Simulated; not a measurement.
## Run report: W, geometry relaxation

System: W (Im-3m, 1 atom in the cell).
Method: DFT, LDA, PAW with the program's default frozen-core files, scalar-relativistic, no spin polarisation.

The structure was built on a prototype by a generator; it need not be a known phase. It belongs to a series of runs on one base structure; here: bulk cell relaxed.

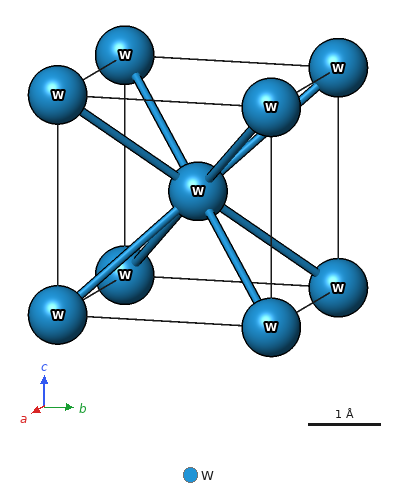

**Figure 1.** The structure as given in the input (ball-and-stick view of the cell 2 times as large as that of the calculation, set on its symmetry axes, seen slightly off an axis). Near neighbours in the crystal (not all of them lie inside the picture): W has 8 W at 2.72 Å.

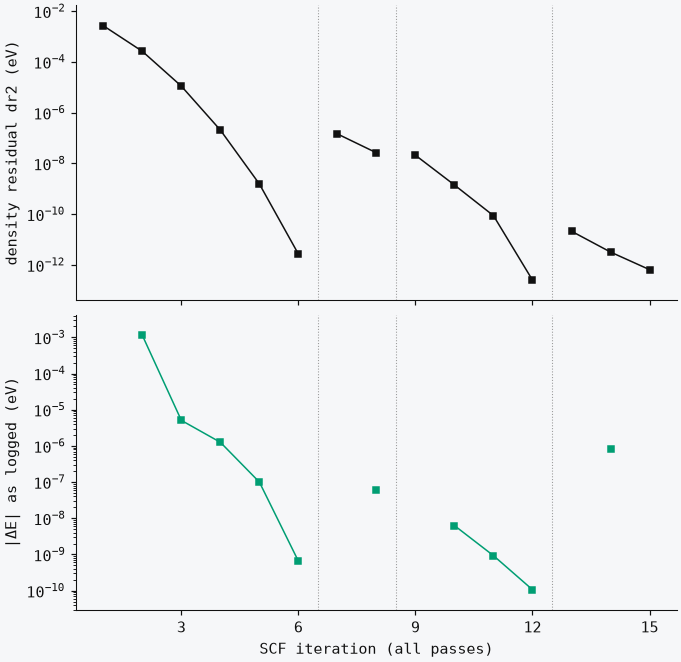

**Figure 2.** Convergence of the self-consistent field: density residual dr2 and size of the energy change against the SCF iteration. The dotted lines part the SCF passes of the relaxation: geometry steps, rejected trials and re-solves on a re-selected basis. The passes take 6, 2, 4 and 3 iterations.

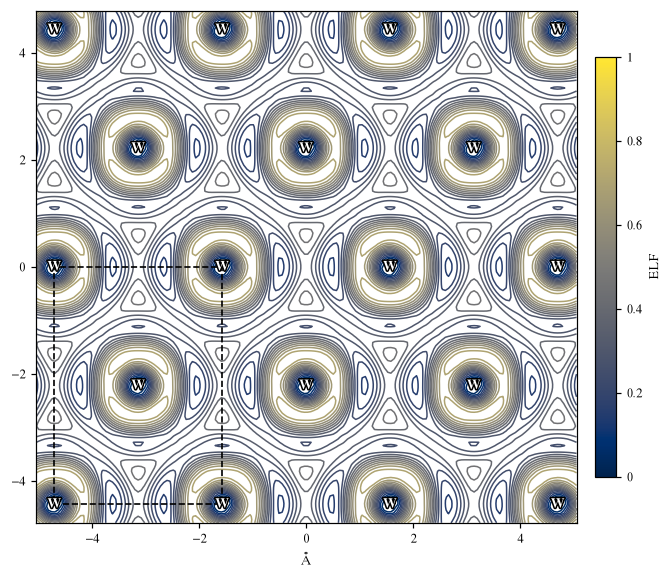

**Figure 3.** Electron localisation function on the (11̄0) plane of the conventional cell. W–W (2.71 Å): the ELF is about 0.35 at the midpoint (metallic bonding. The strong features right at W lie inside the PAW spheres (semicore, d or f shells) and say nothing about bonding. The plotted fields are those of the smooth pseudo-waves, so they aren't physical inside the PAW spheres.

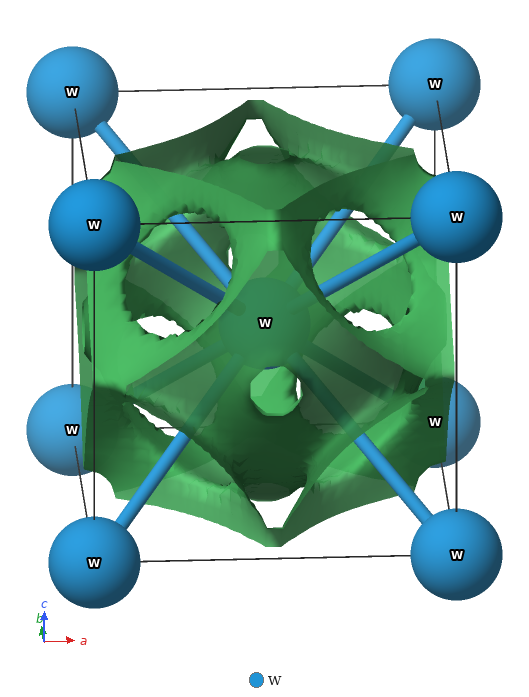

**Figure 4.** Isosurface of the electron localisation function at 0.4 (green), seen at an oblique angle. Core shells and regions of very low density are left out. Sticks mark near contacts. The outline is the cell set on symmetry axes. The ELF exceeds this value in one network that runs through the whole crystal, counted in one cell of 2 atoms. Along the contacts the grid gives the following. W–W (2.71 Å): the ELF is about 0.35 at the midpoint, which marks metallic bonding.

The input that produced these results follows, with the program's output.

## The input
```yaml
crystal:
  lattice:
    - [-1.5676782863, 1.5676782863, 1.5676782863]
    - [1.5676782863, -1.5676782863, 1.5676782863]
    - [1.5676782863, 1.5676782863, -1.5676782863]
  atoms:
    - { symbol: W, position: [0.0, 0.0, 0.0] }
kpoints:
  mp_grid: { grid: [19, 19, 19] }
scf:
  occupations: { method: fermi_dirac, width: 0.08 }
hamiltonian:
  xc: lda
  pseudopotentials: { kind: paw }
output:
  forces: true
  stress: true
  write_density: true
  write_potential: true
  elf: true
  volumetric_format: npy
relax:
  f_tol: 0.005
  max_steps: 40
  cell: {}
```

Launched with:
```bash
dft run input.yaml --threads 1 --pin off --max-ram 3584MiB --backend cpu --events-out ev --progress --plain --runs-dir out
```

## Output
```
Engine: dft, x86_64-unknown-linux-gnu
Pseudopotentials: kind: paw
Pseudopotential: W, paw, valence charge 14, recommended cutoff 420 eV (normal), W.paw
Functional definition: SPW92
  exchange = slater_x
  correlation = pw_c
Crystal: 1 atoms, lattice volume = 15.411 Å³
Basis set: ecut = 420 eV, 321 PW (Γ)
Bands: 11, of which v1, the nominal top of the filled ones, is band 7 counted from 1 (6 counted from 0)
Symmetry: 48 space group operations
Space group: Im-3m (ITA 229), of the structure as read, at distance tolerance 2.5e-5 Å
k-points: 220 of 6859
Non-local potential: W, projectors of the file, l = 0: 3, l = 1: 2, l = 2: 2, l = 3: 1
PAW form: soft (Blöchl's): semilocal exchange-correlation on the pseudo side does not see the compensation charge
PAW frozen core: W, regenerated for the run's functional, and the local potential with it (the file was generated under x = pbe(κ = 0.804, μ = 0.2195149727645171), c = pbe(β = 0.06672455060314922))
PAW one-centre angular grid: W, 590 points (default); XC on 64 Gauss nodes
Initial density: superposition of atomic densities (neutral atoms: chi_scale 0, normalization atom), corrected by the library's trained network
Initial wavefunctions: pseudopotential atomic-orbital guess
Functional: x = slater, c = lda
SCF iter   1: F=—  HF=-10129.854374 eV  |F-HF|=—  |Δ(HF+E_count)|=         —  Δρ=4.99e-3  dr2=2.66e-3  ethr=1.77e-3  ⟨swp⟩=5.0  Hψ=12720  notcnv=0
preconditioner: auto → none  [metal: Δε(μ)=0.044 eV  Ē_g=9.283 eV  σ=0.080 eV  W_gap=0.14  n_scr=0 (ndim 8)  ℏωp=23.2 eV  f_vac=0.000  D(μ)=0.36/eV (n_scr^D=0)]
SCF iter   2: F=—  HF=-10129.853232 eV  |F-HF|=—  |Δ(HF+E_count)|=   1.14e-3  Δρ=2.13e-3  dr2=2.61e-4  ethr=1.90e-5  ⟨swp⟩=1.8  Hψ=4593  notcnv=0
SCF iter   3: F=—  HF=-10129.853237 eV  |F-HF|=—  |Δ(HF+E_count)|=   5.08e-6  Δρ=5.45e-4  dr2=1.11e-5  ethr=1.87e-6  ⟨swp⟩=2.1  Hψ=2897  notcnv=0
SCF iter   4: F=—  HF=-10129.853238 eV  |F-HF|=—  |Δ(HF+E_count)|=   1.26e-6  Δρ=4.16e-5  dr2=2.06e-7  ethr=7.92e-8  ⟨swp⟩=2.1  Hψ=3485  notcnv=0
iter 5 did not close the SCF: its close was put off for the readings that it lacked (scf_convergence_deferred on its scf_iter line)
SCF iter   5: F=-10129.853238 eV  HF=-10129.853238 eV  |F-HF|=1.24e-9  |Δ(HF+E_count)|=   1.00e-7  Δρ=3.84e-6  dr2=1.55e-9  ethr=1.47e-9  ⟨swp⟩=2.0  Hψ=3707  notcnv=0
SCF iter   6: F=-10129.853238 eV  HF=-10129.853238 eV  |F-HF|=3.64e-12  |Δ(HF+E_count)|=  6.53e-10  Δρ=1.94e-7  dr2=2.69e-12  ethr=1.11e-11  ⟨swp⟩=4.8  Hψ=11894  notcnv=0
SCF 1 converged in 6 iterations: F = -10129.853238 eV  dr2 = 2.69e-12
  greatest PAW one-centre occupation: 1.000 electrons in one spin orbital (limit 2), on the W atom at site 0 (counted from 0), in its partial waves of l = 0
relax step   1: F+E_penalty+E_count = -10129.85323817 eV  Δ(F+E_penalty+E_count) = +0.000e0 eV  max|allowed force component| = 0.000e0 eV/Å  Δτ_max = 0.0000 Å  P = -0.169 GPa  Ω = 15.411 Å³  (6 SCF iters, accepted)
Crystal: 1 atoms, lattice volume = 15.384 Å³
Initial density: handed on by an earlier stage of this run
Initial wavefunctions: those handed on with the density
iter 1 solved again at ethr=3.71e-9 eV; its pass at ethr=3.10e-3 eV (dr2=5.20e-7 eV) is discarded
SCF iter   1: F=—  HF=-10129.853223 eV  |F-HF|=—  |Δ(HF+E_count)|=         —  Δρ=5.98e-5  dr2=1.45e-7  ethr=3.71e-9  ⟨swp⟩=2.3  Hψ=16311  notcnv=0
preconditioner: auto → none  [metal: Δε(μ)=0.044 eV  Ē_g=9.313 eV  σ=0.080 eV  W_gap=0.14  n_scr=0 (ndim 8)  ℏωp=23.2 eV  f_vac=0.000  D(μ)=0.36/eV (n_scr^D=0)]
SCF iter   2: F=-10129.853223 eV  HF=-10129.853223 eV  |F-HF|=2.99e-8  |Δ(HF+E_count)|=   5.86e-8  Δρ=2.84e-5  dr2=2.62e-8  ethr=5.09e-10  ⟨swp⟩=5.9  Hψ=13299  notcnv=0
SCF 2 converged in 2 iterations: F = -10129.853223 eV  dr2 = 2.62e-8
relax step   2: F+E_penalty+E_count = -10129.85322336 eV  Δ(F+E_penalty+E_count) = +1.481e-5 eV  max|allowed force component| = 0.000e0 eV/Å  Δτ_max = 0.0000 Å  P = +0.427 GPa  Ω = 15.384 Å³  energy of the carried Pulay correction = +6.999e-6 eV  (2 SCF iters, dr2 threshold 7.12e-8 eV, rejected (line search))
Crystal: 1 atoms, lattice volume = 15.403 Å³
iter 1 solved again at ethr=1.46e-9 eV; its pass at ethr=3.10e-3 eV (dr2=2.04e-7 eV) is discarded
SCF iter   1: F=—  HF=-10129.853244 eV  |F-HF|=—  |Δ(HF+E_count)|=         —  Δρ=1.66e-5  dr2=2.10e-8  ethr=1.46e-9  ⟨swp⟩=2.3  Hψ=16405  notcnv=0
preconditioner: auto → none  [metal: Δε(μ)=0.045 eV  Ē_g=9.301 eV  σ=0.080 eV  W_gap=0.14  n_scr=0 (ndim 8)  ℏωp=23.2 eV  f_vac=0.000  D(μ)=0.36/eV (n_scr^D=0)]
SCF iter   2: F=—  HF=-10129.853244 eV  |F-HF|=—  |Δ(HF+E_count)|=   6.28e-9  Δρ=6.17e-6  dr2=1.41e-9  ethr=1.50e-10  ⟨swp⟩=2.0  Hψ=3862  notcnv=0
SCF iter   3: F=—  HF=-10129.853244 eV  |F-HF|=—  |Δ(HF+E_count)|=  9.26e-10  Δρ=1.66e-6  dr2=8.73e-11  ethr=1.00e-11  ⟨swp⟩=2.4  Hψ=3136  notcnv=0
SCF iter   4: F=-10129.853244 eV  HF=-10129.853244 eV  |F-HF|=1.82e-12  |Δ(HF+E_count)|=  1.06e-10  Δρ=7.93e-8  dr2=2.53e-13  ethr=1.00e-12  ⟨swp⟩=5.2  Hψ=8713  notcnv=0
SCF 3 converged in 4 iterations: F = -10129.853244 eV  dr2 = 2.53e-13
relax step   3: F+E_penalty+E_count = -10129.85324424 eV  Δ(F+E_penalty+E_count) = -6.072e-6 eV  max|allowed force component| = 0.000e0 eV/Å  Δτ_max = 0.0000 Å  P = -0.000 GPa  Ω = 15.403 Å³  energy of the carried Pulay correction = +1.986e-6 eV  (4 SCF iters, accepted)
Initial wavefunctions: pseudopotential atomic-orbital guess (no wavefunctions were taken with the density)
iter 1 solved again at ethr=5.88e-8 eV; its pass at ethr=3.10e-3 eV (dr2=8.23e-6 eV) is discarded
SCF iter   1: F=—  HF=-10129.853243 eV  |F-HF|=—  |Δ(HF+E_count)|=         —  Δρ=7.63e-7  dr2=2.13e-11  ethr=5.88e-8  ⟨swp⟩=3.0  Hψ=19526  notcnv=0
eigensolver tolerance schedule: the retry pair's looser diagonalisation over-reported the residual by 386406.36 of it (diagonalisation noise at an unbounded share of the residual, at the tolerance the schedule requests for it); recorded, not acted on — ethr = c·dr2/N_el stays at c = 1.0e-1
SCF iter   2: F=—  HF=-10129.853243 eV  |F-HF|=—  |Δ(HF+E_count)|=   8.12e-7  Δρ=2.25e-7  dr2=3.22e-12  ethr=1.00e-12  ⟨swp⟩=5.6  Hψ=15073  notcnv=0
SCF iter   3: F=-10129.853243 eV  HF=-10129.853243 eV  |F-HF|=1.82e-12  |Δ(HF+E_count)|=    0.00e0  Δρ=1.31e-7  dr2=6.53e-13  ethr=1.00e-12  ⟨swp⟩=3.9  Hψ=9026  notcnv=0
SCF 4 converged in 3 iterations: F = -10129.853243 eV  dr2 = 6.53e-13
relax step   4: F+E_penalty+E_count = -10129.85324349 eV  Δ(F+E_penalty+E_count) = +7.477e-7 eV  max|allowed force component| = 0.000e0 eV/Å  Δτ_max = 0.0000 Å  P = -0.000 GPa  Ω = 15.403 Å³  stress off target by 4.95e-4 GPa  SCF on the basis re-selected at this cell (its energy is not comparable with the rows above)  (3 SCF iters)
basis re-selected at this cell: Δ(F+E_penalty+E_count) = +7.477e-7 eV, ΔP = -0.000 GPa vs the last step (what re-selecting the basis moved, of the pressure what is left beyond the Pulay correction that the steps carried, after the strain that the cell walked since its last selection, with what the two solves' SCF thresholds leave and, on support functions, any second-order correction that the steps lacked; it is no measure of the basis error at this ecutwfc). This SCF's stress stands 4.95e-4 GPa from its target on what of the cell is left free (relax.cell.stress_tol is 5.00e-2 GPa) and its largest allowed force component is 0.00e0 eV/Å (relax.f_tol is 5.00e-3 eV/Å): within both
SCF converged after 3 iterations
Free energy (F): -10129.853243 eV
Harris-Foulkes:  -10129.853243 eV  (|F-HF|=1.82e-12)
Internal energy: -10129.845051 eV  (E = F + TS)
E sigma→0 (E₀):  -10129.849147 eV
Entropy (-TS):   -0.008192 eV (-8.192 meV/atom)
Fermi energy:    22.990596 eV
--- Per-component energies (eV) ---
  E_band       = -76.064225
  E_kinetic    = 452.083848
  E_local      = -585.413272  (includes V_loc(G=0)·N_el)
  E_nonlocal   = 6.382182
  E_hartree    = 210.446350
  E_xc         = -265.665110
  E_vxc        = -239.735201  (∫ρ·V_xc dr)
  E_paw        = -8309.737244  (= ΣΔE_a)
  E_vpaw       = -130.274400  (= ΣTr[D̂ρ^β])
  E_aug_tail   = -0.000070  (compensation charges beyond the density's cutoff)
  E_ewald      = -1638.224889
  E_core_change = 0.283153  (= ΣΔE_core)
  E_smearing   = -0.008192  (= −TS)
  E_closure    = 0.000000  (closes the sum)
  Σ components = -10129.853243   (vs F -10129.853243, Δ=0.00e0)
--- Forces (eV/Å), atoms counted from 1 ---
  atom   1  W      0.00000000    -0.00000000     0.00000000
  max |Σ_I F_I| component: 1.41e-30 eV/Å
--- Stress (GPa, compression-positive) ---
       -0.000495      -0.000000       0.000000
       -0.000000      -0.000495       0.000000
        0.000000       0.000000      -0.000495
  P = ⅓ Tr σ = -0.0005 GPa (-0.005 kbar)
--- Band table (eV; the first three rows and the last of 220) ---
  k-point 0: bands = ["-51.0600", "-14.5946", "-14.5946", "-14.5946", "13.2593", "21.6927", "21.6927", "21.6927", "25.2531", "25.2531", "37.6803"]
  k-point 1: bands = ["-51.0558", "-14.6367", "-14.6076", "-14.5949", "13.3994", "21.6077", "21.6755", "21.8282", "25.1140", "25.2543", "37.8006"]
  k-point 2: bands = ["-51.0439", "-14.7570", "-14.6450", "-14.5956", "13.8050", "21.3712", "21.6009", "22.2307", "24.8068", "25.2642", "38.1120"]
  k-point 219: bands = ["-50.7935", "-15.5880", "-15.5807", "-15.5807", "16.9657", "16.9882", "28.0037", "28.0037", "28.2818", "31.3181", "31.9883"]
--- Relaxed structure (3 steps of the walk, 2 accepted, 1 SCFs on fresh bases) ---
  F+E_penalty+E_count = -10129.85324349 eV   max|allowed force component| = 0.000e0 eV/Å   (the final SCF, on the basis selected at the relaxed cell)
  cell:  # Å, volume = 15.4033 Å³
    - [-1.5674160005951667, 1.5674160005951667, 1.5674160005951667]
    - [1.5674160005951667, -1.5674160005951667, 1.5674160005951667]
    - [1.5674160005951667, 1.5674160005951667, -1.5674160005951667]
  atoms:
    - { symbol: W, position: [0.0, 0.0, 0.0] }
```

## File rho_z.tsv
```
# z_ang	rho[e/angstrom^3]
# format = dft-planar-average/11
# lattice	-1.567416001	1.567416001	1.567416001
# lattice	1.567416001	-1.567416001	1.567416001
# lattice	1.567416001	1.567416001	-1.567416001
# sites	1
# site	74	0.000000000	0.000000000	0.000000000
0.000000	1.521742e0
0.135742	1.500772e0
0.271484	1.428219e0
0.407227	1.289730e0
0.542969	1.091837e0
0.678711	8.690202e-1
0.814453	6.658505e-1
0.950195	5.130732e-1
1.085938	4.182838e-1
1.221680	3.718950e-1
1.357422	3.588588e-1
1.493164	3.718950e-1
1.628906	4.182838e-1
1.764649	5.130732e-1
1.900391	6.658505e-1
2.036133	8.690202e-1
2.171875	1.091837e0
2.307618	1.289730e0
2.443360	1.428219e0
2.579102	1.500772e0
```

## File v_z.tsv
```
# z_ang	v_es[eV]	v_tot[eV]
# format = dft-planar-average/11
# xc	lda
# density_cutoff_ev	1680
# datasets	W=:simpson_from_first_knot:soft:shift=-1894177
# lattice	-1.567416001	1.567416001	1.567416001
# lattice	1.567416001	-1.567416001	1.567416001
# lattice	1.567416001	1.567416001	-1.567416001
# sites	1
# site	74	0.000000000	0.000000000	0.000000000
0.000000	4.741103e-1	-1.638283e1
0.135742	9.107018e-1	-1.582027e1
0.271484	2.192312e0	-1.415996e1
0.407227	4.232200e0	-1.150387e1
0.542969	6.883333e0	-8.056406e0
0.678711	9.930200e0	-4.133359e0
0.814453	1.308661e1	-1.373883e-1
0.950195	1.600067e1	3.483940e0
1.085938	1.830111e1	6.304034e0
1.221680	1.970155e1	8.015950e0
1.357422	2.014626e1	8.563497e0
1.493164	1.970155e1	8.015950e0
1.628906	1.830111e1	6.304034e0
1.764649	1.600067e1	3.483940e0
1.900391	1.308661e1	-1.373883e-1
2.036133	9.930200e0	-4.133359e0
2.171875	6.883333e0	-8.056406e0
2.307618	4.232200e0	-1.150387e1
2.443360	2.192312e0	-1.415996e1
2.579102	9.107018e-1	-1.582027e1
```

## Trajectory as extended XYZ (Å, eV, eV/Å), 4 frames, from step=1 to step=4
```
1
Lattice="-1.5677 1.5677 1.5677 1.5677 -1.5677 1.5677 1.5677 1.5677 -1.5677" Properties=species:S:1:pos:R:3:forces:R:3 step=1 energy=-10129.85324 pressure_GPa=-0.17
W     0.0000    0.0000    0.0000    0.0000   0.0000   0.0000
1
Lattice="-1.5668 1.5668 1.5668 1.5668 -1.5668 1.5668 1.5668 1.5668 -1.5668" Properties=species:S:1:pos:R:3:forces:R:3 step=2 energy=-10129.85322 pressure_GPa=0.43 accepted=F
W     0.0000    0.0000    0.0000    0.0000   0.0000   0.0000
1
Lattice="-1.5674 1.5674 1.5674 1.5674 -1.5674 1.5674 1.5674 1.5674 -1.5674" Properties=species:S:1:pos:R:3:forces:R:3 step=3 energy=-10129.85324 pressure_GPa=-0.00
W     0.0000    0.0000    0.0000    0.0000   0.0000   0.0000
1
Lattice="-1.5674 1.5674 1.5674 1.5674 -1.5674 1.5674 1.5674 1.5674 -1.5674" Properties=species:S:1:pos:R:3:forces:R:3 step=4 energy=-10129.85324 pressure_GPa=-0.00
W     0.0000    0.0000    0.0000    0.0000   0.0000   0.0000
```

## Results in brief

| quantity | value |
| --- | --- |
| outcome | converged |
| space group (tolerance 0.01 Å) | Im-3m (229) |
| electrons treated | 14 |
| free energy | −10129.8532 eV |
| Fermi energy | 22.991 eV |
| pressure | 0.00 GPa |
| final volume | 15.40 Å³ |
| largest force (length of the vector) at the end | under 0.001 eV/Å |
| final cell | a = 2.715 Å, b = 2.715 Å, c = 2.715 Å, α = 109.47°, β = 109.47°, γ = 109.47° |
| hardware | 1 thread of Intel Xeon (Granite Rapids), 64 GiB of memory available, shared host |
| wall time | 3.8 s |
| peak memory | 0.36 GiB |

Spin–orbit coupling is left out, which matters for W.
